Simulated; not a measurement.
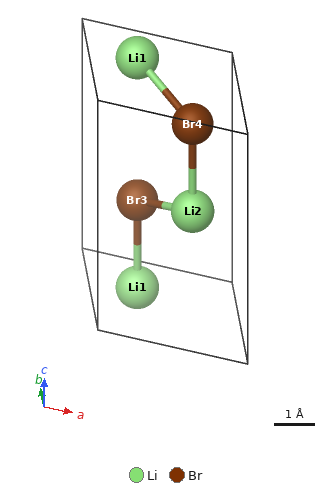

Fig. 1: The input geometry of run 1 (ball-and-stick view of the cell of the calculation, seen at an oblique angle; atoms are numbered from 1 in the order of the input). An atom can appear more than once, as a periodic image. Near neighbours in the periodic cell (some may lie outside the picture): Li has 4 Br at 2.55 to 2.56 Å; Br has 4 Li at 2.55 to 2.56 Å.

**Two runs on LiBr**

System: LiBr (4 atoms in the cell).
Method of run 1: DFT, r2SCAN, plane waves, PAW, no spin polarisation.

The structure was built on a prototype by a generator. The geometry comes from this level: PBE. Text and figures count atoms from 1; the logs count them from 0 in places.

The input, run 1:
```yaml
crystal:
  lattice:
    - [4.1913073149, 0.0, 0.0]
    - [-2.0956536575, 3.6297786098, 0.0]
    - [0.0, 0.0, 6.7422399942]
  atoms:
    - { symbol: Li, position: [0.3333333333, 0.6666666667, -0.0022592016] }
    - { symbol: Li, position: [0.6666666667, 0.3333333333, 0.4977407984] }
    - { symbol: Br, position: [0.3333333333, 0.6666666667, 0.3772592016] }
    - { symbol: Br, position: [0.6666666667, 0.3333333333, 0.8772592016] }
kpoints:
  mp_grid: { grid: [6, 6, 4] }
hamiltonian:
  xc: r2scan
scf:
  occupations: { method: fermi_dirac, width: 0.02 }
relax:
  f_tol: 0.005
  cell: {}
```

Launched with:
```bash
dft run input.yaml --threads 2 --pin off --max-ram 2211MiB --backend cpu --events-out ev --progress --plain --runs-dir out
```

Hardware: 2 threads of Arm Neoverse V2, 24 GiB of memory available, shared host.

Output, shortened to warnings, some set-up lines, iterations and results (run 1):
```
Basis set: ecut = 500 eV, 2623 PW (Γ), exchange–correlation on 128×128×200 points (64 copies of the dense FFT grid, shifted against one another)
Symmetry: 12 space group operations
k-points: 21 of 144 (time reversal used)
Initial density: superposition of atomic densities (neutral atoms: chi_scale 0, normalization atom), corrected by the library's trained network
[...]
SCF iter   1: F=—  HF=-6002.913912 eV  |F-HF|=—  |Δ(HF+E_count)|=         —  Δρ=2.10e-3  dr2=5.12e-3  dr2_τ=5.66e-3  ethr=1.77e-3  ⟨swp⟩=7.8  Hψ=1968  notcnv=0
SCF iter   2: F=—  HF=-6002.951377 eV  |F-HF|=—  |Δ(HF+E_count)|=   3.75e-2  Δρ=1.16e-3  dr2=1.67e-3  dr2_τ=4.35e-5  ethr=2.56e-5  ⟨swp⟩=3.0  Hψ=840  notcnv=0
SCF iter   3: F=—  HF=-6002.951756 eV  |F-HF|=—  |Δ(HF+E_count)|=   3.79e-4  Δρ=1.51e-4  dr2=3.36e-5  dr2_τ=5.55e-6  ethr=8.37e-6  ⟨swp⟩=3.0  Hψ=588  notcnv=0
SCF iter   4: F=—  HF=-6002.951807 eV  |F-HF|=—  |Δ(HF+E_count)|=   5.10e-5  Δρ=4.45e-5  dr2=2.24e-6  dr2_τ=2.07e-7  ethr=1.68e-7  ⟨swp⟩=2.0  Hψ=543  notcnv=0
SCF iter   5: F=—  HF=-6002.951808 eV  |F-HF|=—  |Δ(HF+E_count)|=   7.45e-7  Δρ=7.20e-6  dr2=1.03e-7  dr2_τ=7.27e-9  ethr=1.12e-8  ⟨swp⟩=2.0  Hψ=420  notcnv=0
[... 18 lines ...]
SCF iter   2: F=—  HF=-6002.955587 eV  |F-HF|=—  |Δ(HF+E_count)|=   5.75e-7  Δρ=7.25e-6  dr2=4.06e-9  dr2_τ=2.31e-8  ethr=8.33e-11  ⟨swp⟩=2.9  Hψ=595  notcnv=0
SCF iter   3: F=—  HF=-6002.955587 eV  |F-HF|=—  |Δ(HF+E_count)|=   6.12e-8  Δρ=5.38e-7  dr2=1.35e-10  dr2_τ=1.07e-10  ethr=2.03e-11  ⟨swp⟩=2.0  Hψ=462  notcnv=0
SCF iter   4: F=-6002.955587 eV  HF=-6002.955587 eV  |F-HF|=2.09e-11  |Δ(HF+E_count)|=  3.84e-10  Δρ=1.46e-7  dr2=1.57e-11  dr2_τ=7.45e-12  ethr=1.00e-12  ⟨swp⟩=5.0  Hψ=1131  …
SCF 4 converged in 4 iterations: F = -6002.955587 eV  dr2 = 1.57e-11
relax step   4: F+E_penalty+E_count = -6002.95558684 eV  Δ(F+E_penalty+E_count) = +2.545e-4 eV  max|allowed force component| = 1.238e-4 eV/Å  Δτ_max = 0.0000 Å  P = +0.003 …
basis re-selected at this cell: Δ(F+E_penalty+E_count) = +2.545e-4 eV, ΔP = -0.001 GPa vs the last step (what re-selecting the basis moved, of the pressure what is left beyond the Pulay correction that the steps carried, after the strain that the cell walked since its last selection, with what the …
SCF converged after 4 iterations
Free energy (F): -6002.955587 eV
Harris-Foulkes:  -6002.955587 eV  (|F-HF|=2.09e-11)
Internal energy: -6002.955587 eV  (E = F + TS)
E sigma→0 (E₀):  -6002.955587 eV
Fermi energy:    2.646467 eV
--- Per-component energies (eV) ---
  E_band       = -247.361228
  E_kinetic    = 313.236716
  E_local      = -756.242220  (includes V_loc(G=0)·N_el)
  E_nonlocal   = 73.541280
  E_hartree    = 211.500099
  E_xc         = -524.214324
  E_vxc        = -261.498037  (∫ρ·V_xc dr)
  E_paw        = -4583.939069  (= ΣΔE_a)
  E_vpaw       = -53.106349  (= ΣTr[D̂ρ^β])
  E_aug_tail   = -0.000201  (compensation charges beyond the density's cutoff)
  E_vtau       = 13.707394  (kinetic-family band-sum trace: ∫τ·v_τ [+ j·A + Jᵃ·Aᵃ] dr)
  E_ewald      = -736.521480
  E_core_change = -0.316387  (= ΣΔE_core)
  E_smearing   = -0.000000  (= −TS)
  E_closure    = 0.000000  (closes the sum)
  Σ components = -6002.955587   (vs F -6002.955587, Δ=0.00e0)
--- Forces (eV/Å), atoms counted from 1 ---
  atom   1  Li    -0.00000000     0.00000000     0.00004387
  atom   2  Li     0.00000000     0.00000000     0.00004387
  atom   3  Br     0.00000000     0.00000000    -0.00020363
  atom   4  Br    -0.00000000     0.00000000    -0.00020363
  max |Σ_I F_I| component: 3.20e-4 eV/Å
--- Stress (GPa, compression-positive) ---
        0.001733      -0.000000       0.000000
       -0.000000       0.001733       0.000000
        0.000000       0.000000       0.006063
  P = ⅓ Tr σ = 0.0032 GPa (0.032 kbar)
--- Relaxed structure (3 steps of the walk, 3 accepted, 1 SCFs on fresh bases) ---
  F+E_penalty+E_count = -6002.95558684 eV   max|allowed force component| = 1.238e-4 eV/Å   (the final SCF, on the basis selected at the relaxed cell)
  cell:  # Å, volume = 100.1053 Å³
    - [4.157747932276064, 2.8636175658856385e-11, 1.7244292244268639e-34]
    - [-2.0788739661628317, 3.6007153318689746, -8.622146122237177e-35]
    - [2.773959247206608e-34, -1.849306164804405e-34, 6.686672874957992]
  atoms:
[...]
```

For run 2 the input was changed thus:
```diff
-  xc: r2scan
+  xc: pbesol
+output:
+  write_density: true
+  write_potential: true
+  elf: true
+  volumetric_format: npy
```

What does this change do to the results?

The total energies belong to different methods, so their difference says nothing on which is more stable or more accurate. The volume per atom goes from 25.03 to 24.48 Å³. The functional changes from r2SCAN to PBEsol. The number of SCF iterations is the same. The default cutoff goes from 500 to 420 eV with the change. On the same kind of shared host run 2 took about 0.46 times as long.

Output, shortened to warnings, some set-up lines, iterations and results (run 2):
```
Basis set: ecut = 420 eV, 1985 PW (Γ), exchange–correlation on 60×60×96 points (8 copies of the dense FFT grid, shifted against one another)
Symmetry: 12 space group operations
k-points: 21 of 144 (time reversal used)
Initial density: superposition of atomic densities (neutral atoms: chi_scale 0, normalization atom), corrected by the library's trained network
[...]
SCF iter   1: F=—  HF=-5885.105620 eV  |F-HF|=—  |Δ(HF+E_count)|=         —  Δρ=1.53e-3  dr2=2.54e-3  ethr=1.77e-3  ⟨swp⟩=7.7  Hψ=1873  notcnv=0
SCF iter   2: F=—  HF=-5885.104628 eV  |F-HF|=—  |Δ(HF+E_count)|=   9.92e-4  Δρ=7.65e-4  dr2=6.94e-4  ethr=1.27e-5  ⟨swp⟩=2.0  Hψ=754  notcnv=0
SCF iter   3: F=—  HF=-5885.104577 eV  |F-HF|=—  |Δ(HF+E_count)|=   5.13e-5  Δρ=1.64e-4  dr2=3.26e-5  ethr=3.47e-6  ⟨swp⟩=2.0  Hψ=580  notcnv=0
SCF iter   4: F=—  HF=-5885.104679 eV  |F-HF|=—  |Δ(HF+E_count)|=   1.02e-4  Δρ=4.19e-5  dr2=1.68e-6  ethr=1.63e-7  ⟨swp⟩=2.5  Hψ=460  notcnv=0
SCF iter   5: F=—  HF=-5885.104680 eV  |F-HF|=—  |Δ(HF+E_count)|=   1.31e-6  Δρ=1.49e-5  dr2=1.50e-7  ethr=8.40e-9  ⟨swp⟩=2.2  Hψ=434  notcnv=0
[... 18 lines ...]
SCF iter   3: F=—  HF=-5885.117409 eV  |F-HF|=—  |Δ(HF+E_count)|=   2.67e-7  Δρ=1.31e-6  dr2=3.16e-9  ethr=3.53e-10  ⟨swp⟩=2.0  Hψ=424  notcnv=0
SCF iter   4: F=—  HF=-5885.117409 eV  |F-HF|=—  |Δ(HF+E_count)|=   8.94e-9  Δρ=4.40e-7  dr2=2.97e-10  ethr=1.58e-11  ⟨swp⟩=2.1  Hψ=421  notcnv=0
SCF iter   5: F=-5885.117409 eV  HF=-5885.117409 eV  |F-HF|=2.73e-12  |Δ(HF+E_count)|=  9.41e-10  Δρ=7.00e-8  dr2=2.78e-12  ethr=1.00e-12  ⟨swp⟩=7.1  Hψ=1495  notcnv=0
SCF 4 converged in 5 iterations: F = -5885.117409 eV  dr2 = 2.78e-12
relax step   4: F+E_penalty+E_count = -5885.11740879 eV  Δ(F+E_penalty+E_count) = +3.419e-4 eV  max|allowed force component| = 1.000e-3 eV/Å  Δτ_max = 0.0000 Å  P = +0.024 …
basis re-selected at this cell: Δ(F+E_penalty+E_count) = +3.419e-4 eV, ΔP = +0.002 GPa vs the last step (what re-selecting the basis moved, of the pressure what is left beyond the Pulay correction that the steps carried, after the strain that the cell walked since its last selection, with what the …
SCF converged after 5 iterations
Free energy (F): -5885.117409 eV
Harris-Foulkes:  -5885.117409 eV  (|F-HF|=2.73e-12)
Internal energy: -5885.117409 eV  (E = F + TS)
E sigma→0 (E₀):  -5885.117409 eV
Fermi energy:    2.733617 eV
--- Per-component energies (eV) ---
  E_band       = -229.180493
  E_kinetic    = 311.937931
  E_local      = -747.215530  (includes V_loc(G=0)·N_el)
  E_nonlocal   = 75.143502
  E_hartree    = 207.224511
  E_xc         = -545.592281
  E_vxc        = -236.805732  (∫ρ·V_xc dr)
  E_paw        = -4444.822866  (= ΣΔE_a)
  E_vpaw       = -46.689711  (= ΣTr[D̂ρ^β])
  E_aug_tail   = 0.000042  (compensation charges beyond the density's cutoff)
  E_ewald      = -741.977259
  E_core_change = 0.184541  (= ΣΔE_core)
  E_smearing   = -0.000000  (= −TS)
  E_closure    = 0.000000  (closes the sum)
  Σ components = -5885.117409   (vs F -5885.117409, Δ=0.00e0)
--- Forces (eV/Å), atoms counted from 1 ---
  atom   1  Li     0.00000000     0.00000000    -0.00100192
  atom   2  Li    -0.00000000    -0.00000000    -0.00100192
  atom   3  Br     0.00000000    -0.00000000     0.00099842
  atom   4  Br     0.00000000     0.00000000     0.00099842
  max |Σ_I F_I| component: 6.99e-6 eV/Å
--- Stress (GPa, compression-positive) ---
        0.031416      -0.000000       0.000000
       -0.000000       0.031416       0.000000
        0.000000       0.000000       0.008801
  P = ⅓ Tr σ = 0.0239 GPa (0.239 kbar)
--- Relaxed structure (3 steps of the walk, 3 accepted, 1 SCFs on fresh bases) ---
  F+E_penalty+E_count = -5885.11740879 eV   max|allowed force component| = 1.000e-3 eV/Å   (the final SCF, on the basis selected at the relaxed cell)
  cell:  # Å, volume = 97.9055 Å³
    - [4.131982257098672, 2.8458716634350514e-11, -4.598477931868313e-34]
    - [-2.065991128573982, 3.578401602619784, -5.665558449408873e-34]
[...]
```

The two runs side by side:

| quantity | run 1 | run 2 |
| --- | --- | --- |
| outcome | converged | converged |
| free energy per atom (eV) | −1500.7389 | −1471.2794 |
| pressure (GPa) | 0.00 | 0.02 |
| volume per atom (Å³) | 25.03 | 24.48 |
| largest force (eV/Å) | 0.000 | 0.001 |
| SCF iterations | 20 | 20 |
| irreducible k-points | 21 | 21 |
| gap on the mesh (eV) | – | 4.83 |
| wall time (shared host) | 12 s | 5.3 s |
